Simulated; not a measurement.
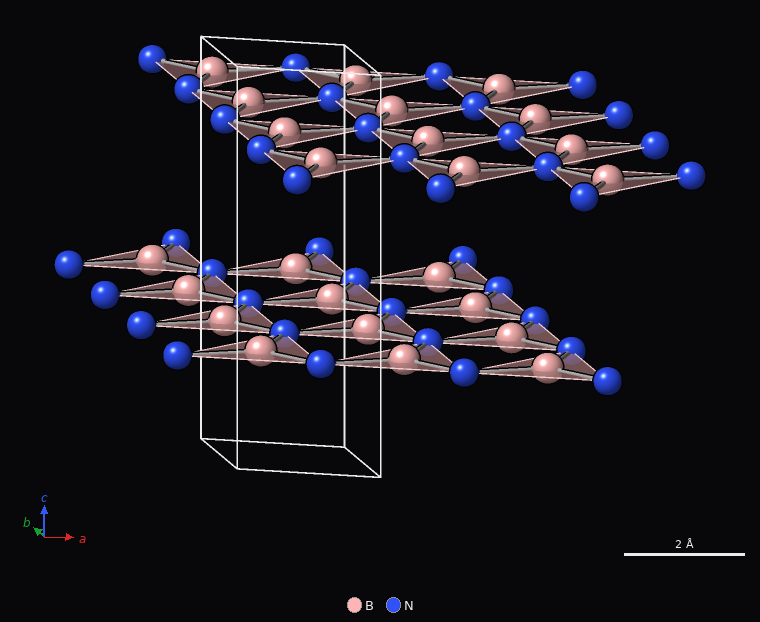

Figure 1. The input geometry (polyhedral view of the cell of the calculation, repeated 3 × 4 × 1, seen slightly off an axis; polyhedra are completed across the faces of the cell).

**BN: GW calculation**

BN (P6₃/mmc, 4 atoms in the cell), computed with G0W0 on HSE06, plane waves, PAW, no spin polarisation (unnamed code).

The structure was built on a prototype by a generator. The geometry comes from this level: r2SCAN. It belongs to a series of runs on one base structure; here: starting point.

### Input
```yaml
crystal:
  lattice:
    - [2.500838106, 0.0, 0.0]
    - [-1.250419053, 2.1657893305, 0.0]
    - [0.0, 0.0, 6.8931301039]
  atoms:
    - { symbol: B, position: [0.3333333333, 0.6666666667, 0.25] }
    - { symbol: B, position: [0.6666666667, 0.3333333333, 0.75] }
    - { symbol: "N", position: [0.6666666667, 0.3333333333, 0.25] }
    - { symbol: "N", position: [0.3333333333, 0.6666666667, 0.75] }
kpoints:
  mp_grid: { grid: [6, 6, 2] }
hamiltonian:
  xc: hse06
scf:
  occupations: { method: fixed }
gw:
  n_empty_bands: 140
  ecut_chi: 140
  qp_bands: [v2, c2]
  qp_kpoints: band_edges
  screening: { model: contour_deformation }
```

Command:
```bash
dft run input.yaml --threads 2 --pin off --max-ram 3686MiB --backend cpu --events-out ev --progress --plain --runs-dir out
```

### Output
```
Engine: dft, aarch64-unknown-linux-gnu
Pseudopotentials: kind: paw
Pseudopotential: B, paw, valence charge 3, recommended cutoff 420 eV (normal), B.paw
Pseudopotential: N, paw, valence charge 5, recommended cutoff 420 eV (normal), N.paw
Functional definition: HSE06
  parameter a = 0.25
  parameter omega = 0.11/bohr
  exchange = pbe_x - a*pbe_x_sr(omega) + a*exact_x_sr(omega)
  correlation = pbe_c
davidson cushion auto → on  (no smearing: the cushion is to keep the highest requested band from converging to the state above it; pin scf.eigensolver.cushion to override)
Crystal: 4 atoms, lattice volume = 37.335 Å³
Basis set: ecut = 420 eV, 713 PW (Γ)
Bands: 12, of which v1, the nominal top of the filled ones, is band 8 counted from 1 (7 counted from 0)
Symmetry: 24 space group operations
Space group: P63/mmc (ITA 194), of the structure as read, at distance tolerance 3.3e-5 Å
k-points: 14 of 72
Non-local potential: B, projectors of the file, l = 0: 2, l = 1: 2, l = 2: 1
Non-local potential: N, projectors of the file, l = 0: 2, l = 1: 2, l = 2: 1
PAW form: soft (Blöchl's): semilocal exchange-correlation on the pseudo side does not see the compensation charge
PAW frozen core: B, regenerated for the run's functional, and the local potential with it (the file was generated under x = pbe(κ = 0.804, μ = 0.2195149727645171), c = pbe(β = 0.06672455060314922))
PAW frozen core: N, regenerated for the run's functional, and the local potential with it (the file was generated under x = pbe(κ = 0.804, μ = 0.2195149727645171), c = pbe(β = 0.06672455060314922))
PAW one-centre angular grid: B, 110 points (default); XC on 64 Gauss nodes
PAW one-centre angular grid: N, 110 points (default); XC on 64 Gauss nodes
Initial density: superposition of atomic densities (neutral atoms: chi_scale 0, normalization atom), corrected by the library's trained network
Initial wavefunctions: pseudopotential atomic-orbital guess
Functional: x = pbe(κ = 0.804, μ = 0.2195149727645171), c = pbe(β = 0.06672455060314922), warm-up for x = pbe(κ = 0.804, μ = 0.2195149727645171) + 0.25 (exact − pbe) at short range (hse, ω = 0.20786987370883472 Å⁻¹), c = pbe(β = 0.06672455060314922); HSE06 as pw.x's `hse` composes it (authors' and Libxc's form: `xc: wpbeh`)
SCF iter   1: F=—  HF=-1084.821095 eV  |F-HF|=—  |Δ(HF+E_count)|=         —  Δρ=1.75e-3  dr2=3.76e-4  ethr=1.77e-3  ⟨swp⟩=2.0  Hψ=1278  notcnv=0
preconditioner: auto → none  [insulator: Δε(μ)=4.333 eV  Ē_g=15.800 eV  n_scr=4 (ndim 8)  ℏωp=24.3 eV  f_vac=0.039]
SCF iter   2: F=-1084.822497 eV  HF=-1084.822124 eV  |F-HF|=3.73e-4  |Δ(HF+E_count)|=   1.03e-3  Δρ=8.19e-4  dr2=5.22e-5  ethr=2.35e-6  ⟨swp⟩=3.9  Hψ=524  notcnv=0
SCF 1 stopped early in 2 iterations: F = -1084.822497 eV  dr2 = 5.22e-5
  greatest PAW one-centre occupation: 0.798 electrons in one spin orbital (limit 2), on the N atom at site 3 (counted from 0), in its partial waves of l = 0
Initial density: handed on by an earlier stage of this run
Initial wavefunctions: those handed on with the density
Functional: x = pbe(κ = 0.804, μ = 0.2195149727645171) + 0.25 (exact − pbe) at short range (hse, ω = 0.20786987370883472 Å⁻¹), c = pbe(β = 0.06672455060314922); HSE06 as pw.x's `hse` composes it (authors' and Libxc's form: `xc: wpbeh`)
Exchange kernel: α = 0.2500, screened, ω = 0.2079 Å⁻¹, Wigner–Seitz truncation, v(0) = 1019.0260 eV·Å³, q-mesh 6×6×2, nearest image of the exchange supercell L = 13.79 Å, pair-density grid 15×15×36, without the augmentation charges, whose exchange is taken in its separable form by FFT convolution over the k-point mesh (sized by the pseudopotential files, 15×15×48 at the most), smooth part of the exact exchange by density-matrix convolution
Frozen-core exchange: fock
SCF iter   1: F=—  HF=-1085.054742 eV  |F-HF|=—  |Δ(HF+E_count)|=         —  Δρ=7.57e-3  dr2=1.40e-2  ethr=3.26e-6  ⟨swp⟩=6.9  Hψ=910  notcnv=0
preconditioner: auto → none  [insulator: Δε(μ)=5.649 eV  Ē_g=18.070 eV  n_scr=4 (ndim 8)  ℏωp=24.3 eV  f_vac=0.035]
SCF iter   2: F=—  HF=-1085.050072 eV  |F-HF|=—  |Δ(HF+E_count)|=   4.67e-3  Δρ=3.55e-3  dr2=2.37e-3  ethr=3.26e-6  ⟨swp⟩=3.9  Hψ=594  notcnv=0
SCF iter   3: F=—  HF=-1085.055247 eV  |F-HF|=—  |Δ(HF+E_count)|=   5.17e-3  Δρ=1.71e-3  dr2=9.53e-4  ethr=3.26e-6  ⟨swp⟩=3.4  Hψ=522  notcnv=0
iter 4 solved again at ethr=6.50e-8 eV; its pass at ethr=3.26e-6 eV (dr2=1.04e-5 eV) is discarded
SCF iter   4: F=—  HF=-1085.054956 eV  |F-HF|=—  |Δ(HF+E_count)|=   2.90e-4  Δρ=2.29e-4  dr2=2.63e-5  ethr=6.50e-8  ⟨swp⟩=2.9  Hψ=931  notcnv=0
SCF iter   5: F=—  HF=-1085.055050 eV  |F-HF|=—  |Δ(HF+E_count)|=   9.39e-5  Δρ=2.36e-4  dr2=1.74e-5  ethr=6.50e-8  ⟨swp⟩=3.7  Hψ=535  notcnv=0  defer=2
SCF iter   6: F=-1085.055045 eV  HF=-1085.055045 eV  |F-HF|=4.96e-8  |Δ(HF+E_count)|=   4.86e-6  Δρ=2.64e-5  dr2=1.22e-6  ethr=6.50e-8  ⟨swp⟩=3.1  Hψ=447  notcnv=0
SCF 2 stopped early in 6 iterations: F = -1085.055045 eV  dr2 = 1.22e-6
  greatest PAW one-centre occupation: 0.800 electrons in one spin orbital (limit 2), on the N atom at site 3 (counted from 0), in its partial waves of l = 0
hybrid outer 1: dexx = +6.420e-3 eV, tail = 1.27e-5 eV
Exchange kernel: α = 0.2500, screened, ω = 0.2079 Å⁻¹, Wigner–Seitz truncation, v(0) = 1019.0260 eV·Å³, q-mesh 6×6×2, nearest image of the exchange supercell L = 13.79 Å, pair-density grid 15×15×36, without the augmentation charges, whose exchange is taken in its separable form by FFT convolution over the k-point mesh (sized by the pseudopotential files, 15×15×48 at the most), smooth part of the exact exchange by density-matrix convolution
Frozen-core exchange: fock
SCF iter   1: F=—  HF=-1085.055137 eV  |F-HF|=—  |Δ(HF+E_count)|=         —  Δρ=4.38e-5  dr2=4.03e-7  ethr=3.97e-7  ⟨swp⟩=3.0  Hψ=428  notcnv=0
preconditioner: auto → none  [insulator: Δε(μ)=5.651 eV  Ē_g=18.076 eV  n_scr=4 (ndim 8)  ℏωp=24.3 eV  f_vac=0.037]
iter 2 solved again at ethr=8.39e-11 eV; its pass at ethr=2.30e-9 eV (dr2=1.34e-8 eV) is discarded
SCF iter   2: F=-1085.055137 eV  HF=-1085.055137 eV  |F-HF|=6.16e-9  |Δ(HF+E_count)|=   8.69e-8  Δρ=1.10e-5  dr2=3.79e-8  ethr=8.39e-11  ⟨swp⟩=2.6  Hψ=948  notcnv=0
SCF 3 converged in 2 iterations: F = -1085.055137 eV  dr2 = 3.79e-8
```

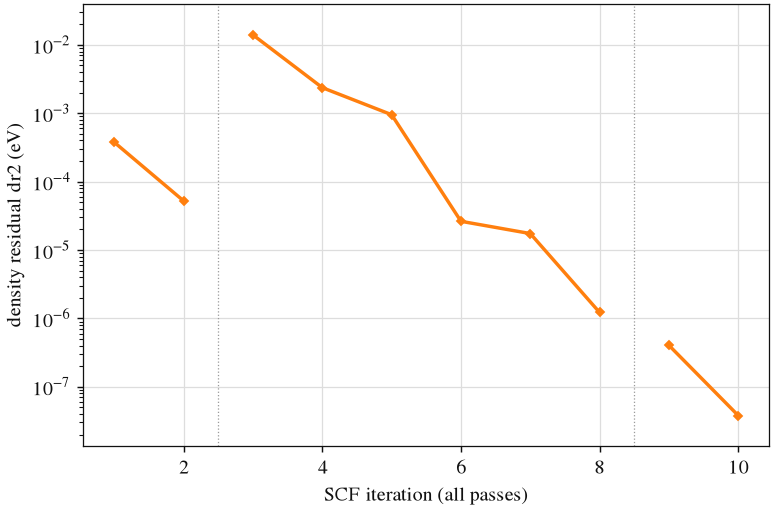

Figure 2. Convergence of the self-consistent field: density residual dr2 against the SCF iteration. The run starts with a semilocal functional; after that each stretch between dotted lines is one SCF of the hybrid functional between two exact rebuilds of the exchange operator by the outer loop. Early passes are stopped at a loose threshold. The passes take 2, 6 and 2 iterations.

```
hybrid outer 2: dexx = +1.596e-7 eV, tail = 8.33e-8 eV, Δε = 1.86e-3 eV (about 1.70e-4 eV left of the loop's levels)
NSCF: frozen V_eff on 14 k-points
Exchange-term sweep: 0 of 14 (spin, k) points
Exchange-term sweep: 1 of 14 (spin, k) points
Exchange-term sweep: 2 of 14 (spin, k) points
Exchange-term sweep: 3 of 14 (spin, k) points
Exchange-term sweep: 4 of 14 (spin, k) points
Exchange-term sweep: 5 of 14 (spin, k) points
Exchange-term sweep: 6 of 14 (spin, k) points
Exchange-term sweep: 7 of 14 (spin, k) points
Exchange-term sweep: 8 of 14 (spin, k) points
Exchange-term sweep: 9 of 14 (spin, k) points
Exchange-term sweep: 10 of 14 (spin, k) points
Exchange-term sweep: 11 of 14 (spin, k) points
Exchange-term sweep: 12 of 14 (spin, k) points
Exchange-term sweep: 13 of 14 (spin, k) points
Exchange-term sweep: 14 of 14 (spin, k) points
G₀W₀ screening: q 1/14
G₀W₀ screening: q 2/14 (q-point 11)
G₀W₀ screening: q 3/14 (q-point 12)
G₀W₀ screening: q 4/14 (q-point 3)
G₀W₀ screening: q 5/14 (q-point 4)
G₀W₀ screening: q 6/14 (q-point 5)
G₀W₀ screening: q 7/14 (q-point 6)
G₀W₀ screening: q 8/14 (q-point 9)
G₀W₀ screening: q 9/14 (q-point 10)
G₀W₀ screening: q 10/14 (q-point 7)
G₀W₀ screening: q 11/14 (q-point 8)
G₀W₀ screening: q 12/14 (q-point 13)
G₀W₀ screening: q 13/14 (q-point 14)
G₀W₀ screening: q 14/14 (q-point 2)
G₀W₀ self-energy: k 1/8
G₀W₀ self-energy: k 2/8
G₀W₀ self-energy: k 3/8
G₀W₀ self-energy: k 4/8
G₀W₀ self-energy: k 5/8
G₀W₀ self-energy: k 6/8
G₀W₀ self-energy: k 7/8
G₀W₀ self-energy: k 8/8
hybrid SCF converged: 2 outer / 8 inner (+2 warm-up), last move |dexx| = 1.60e-7 eV, tail = 8.33e-8 eV
Stability not checked: this state was not tested for a lower state beside it, because the functional holds exact exchange (a hybrid, or Hartree-Fock), whose exchange loop this test does not read (fock_operator; see scf.lower_state_search)
Free energy (F): -1085.055137 eV
Frozen-core exchange: fock
Harris-Foulkes:  -1085.055137 eV  (|F-HF|=6.16e-9)
Internal energy: -1085.055137 eV  (E = F + TS)
E sigma→0 (E₀):  -1085.055137 eV
Fermi energy:    3.573352 eV
--- Per-component energies (eV) ---
  E_band       = -68.893211
  E_kinetic    = 367.211324
  E_local      = -730.819054  (includes V_loc(G=0)·N_el)
  E_nonlocal   = 113.733189
  E_hartree    = 240.344319
  E_xc         = -149.275393
  E_vxc        = -183.396341  (∫ρ·V_xc dr)
  E_exx        = -38.797878  (= α·E_x^exact, valence–valence)
  E_paw        = -410.272263  (= ΣΔE_a)
  E_vpaw       = -38.714269  (= ΣTr[D̂ρ^β])
  E_aug_tail   = 0.000198  (compensation charges beyond the density's cutoff)
  E_ewald      = -477.110173
  E_core_change = -0.069406  (= ΣΔE_core)
  E_smearing   = -0.000000  (= −TS)
  E_closure    = -0.000000  (closes the sum)
  Σ components = -1085.055137   (vs F -1085.055137, Δ=-2.27e-13)
--- Band table (eV; the first three rows and the last of 14) ---
  k-point 0: bands = ["-16.0103", "-15.7788", "-3.0596", "-1.1622", "1.9944", "1.9944", "2.0220", "2.0220", "9.7690", "15.0860"]
  k-point 1: bands = ["-15.8974", "-15.8974", "-2.2031", "-2.2031", "2.0077", "2.0077", "2.0077", "2.0077", "12.0953", "12.0953"]
  k-point 2: bands = ["-15.4295", "-15.2131", "-2.2417", "-0.4180", "-0.1465", "-0.1179", "1.0320", "1.0689", "10.6960", "14.8066"]
  k-point 13: bands = ["-11.9207", "-11.9207", "-5.0969", "-5.0969", "-4.3901", "-4.3901", "3.5734", "3.5734", "9.6455", "9.6455"]
  guard bands above this table: 2 of the run's 12 bands. The solve was not asked for them (output.publish_guard_bands: true or output.eigenvalues: true publishes all)
--- G₀W₀: contour deformation, 6 samples at zero and on the imaginary axis and 1 off it, 72 q-points, 140 empty bands' worth ---
  eigenvalues of the whole cell's RPA ε∞ on this k-mesh (on a slab, of 1 + 4πα/V) = 2.1998, 3.6632, 3.6632; static W/v taken at q = 0 is 0.316955
  bands read: the sum over 148 bands ends inside a degenerate multiplet in 1 slot, whose members it reads at an even weight; the widest, k=0: bands 148 to 149 (counted from 1) at 1/2 each
  gw.qp_kpoints: band_edges: 8 of 14 stored k-points solved, in 1 pass; an edge of the gap read off the rows below is read off those points alone
    valence top: of the k-points left out ik 10 came nearest to being solved in a further pass, in band 8 (counted from 1, as in the quasiparticle table): it holds the edge there only if its correction is more favourable than any solved in that band by at least 0.610 eV; those differ by 0.071 eV
    conduction bottom: of the k-points left out ik 10 came nearest to being solved in a further pass, in band 9 (counted from 1, as in the quasiparticle table): it holds the edge there only if its correction is more favourable than any solved in that band by at least 0.647 eV; those differ by 0.455 eV
    ik  band        ε_KS         Σx   Σc(E_QP)       V_xc       Z   E_QP_lin       E_QP  E_QP is
     0     7      2.0220   -23.7120     2.9829   -20.2192  0.8212     1.5102     1.5121  root
     0     8      2.0220   -23.7120     2.9829   -20.2192  0.8212     1.5102     1.5121  root
     0     9      9.7690    -4.3470    -3.6456    -8.0935  0.8627     9.8700     9.8699  root
     0    10     15.0860    -6.8402    -4.6654   -11.9708  0.8068    15.5533    15.5512  root
     1     7      2.0077   -23.7009     2.9856   -20.2040  0.8211     1.4943     1.4963  root
     1     8      2.0077   -23.7009     2.9856   -20.2040  0.8211     1.4943     1.4963  root
     1     9     12.0953    -5.5107    -3.9808    -9.7595  0.8459    12.3638    12.3633  root
     1    10     12.0953    -5.5107    -3.9808    -9.7595  0.8459    12.3638    12.3633  root
     2     7      1.0320   -23.5011     3.1443   -19.8223  0.8165     0.4952     0.4975  root
     2     8      1.0689   -23.5342     3.1380   -19.8664  0.8166     0.5368     0.5391  root
     2     9     10.6960    -4.2591    -3.7113    -8.0854  0.8605    10.8110    10.8109  root
     2    10     14.8066    -7.5737    -4.7649   -12.8974  0.8009    15.3698    15.3655  root
     3     7      1.0504   -23.5176     3.1413   -19.8441  0.8166     0.5159     0.5182  root
     3     8      1.0504   -23.5176     3.1413   -19.8441  0.8166     0.5159     0.5182  root
     3     9     12.7496    -5.7204    -4.0469   -10.0789  0.8412    13.0620    13.0612  root
     3    10     12.7496    -5.7204    -4.0469   -10.0789  0.8412    13.0620    13.0612  root
     6     7      2.1394   -19.4907     2.5191   -16.3996  0.8087     1.5644     1.5674  root
     6     8      3.0024   -20.6194     2.4778   -17.6658  0.8098     2.5248     2.5266  root
     6     9      9.2245    -5.4858    -4.0506    -9.9830  0.8466     9.6725     9.6712  root
     6    10     10.5101    -7.0380    -4.2869   -11.9419  0.8319    11.1300    11.1270  root
     7     7      2.5814   -20.0605     2.4938   -17.0425  0.8094     2.0548     2.0571  root
     7     8      2.5814   -20.0605     2.4938   -17.0425  0.8094     2.0548     2.0571  root
     7     9      9.6705    -6.0153    -4.0821   -10.5922  0.8425    10.1670    10.1653  root
     7    10      9.6705    -6.0153    -4.0821   -10.5922  0.8425    10.1670    10.1653  root
    12     7      3.5259   -20.5536     2.3292   -17.7562  0.8135     3.0560     3.0577  root
    12     8      3.5259   -20.5536     2.3292   -17.7562  0.8135     3.0560     3.0577  root
    12     9      9.8100    -6.1355    -4.3569   -11.0486  0.8351    10.3685    10.3662  root
    12    10      9.8100    -6.1355    -4.3569   -11.0486  0.8351    10.3685    10.3662  root
    13     7      3.5734   -20.7129     2.3433   -17.9087  0.8132     3.1108     3.1124  root
    13     8      3.5734   -20.7129     2.3433   -17.9087  0.8132     3.1108     3.1124  root
    13     9      9.6455    -5.8502    -4.3170   -10.6947  0.8376    10.1750    10.1729  root
    13    10      9.6455    -5.8502    -4.3170   -10.6947  0.8376    10.1750    10.1729  root
```

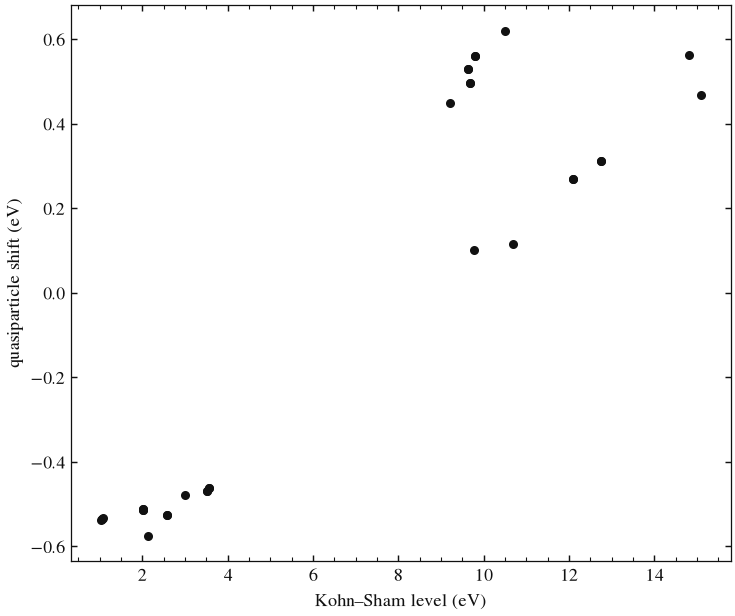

Figure 3. Quasiparticle corrections (linearised) against the Kohn–Sham levels, for the bands and k-points computed. On this mesh the gap goes from 5.65 to 6.56 eV.

### Summary

```tsv
quantity	value
outcome	converged
space group (tolerance 0.01 Å)	P6₃/mmc (194)
electrons treated	16
free energy	−1085.0551 eV
Fermi energy	3.573 eV
gap on the k-point mesh	5.65 eV
quasiparticle gap on the mesh	6.56 eV
hardware	2 threads of Arm Neoverse V1, 24 GiB of memory available, shared host
wall time	49 s (CPU time 80 s)
peak memory	0.61 GiB
```

### Remarks

The GW levels are not extrapolated in basis or mesh.
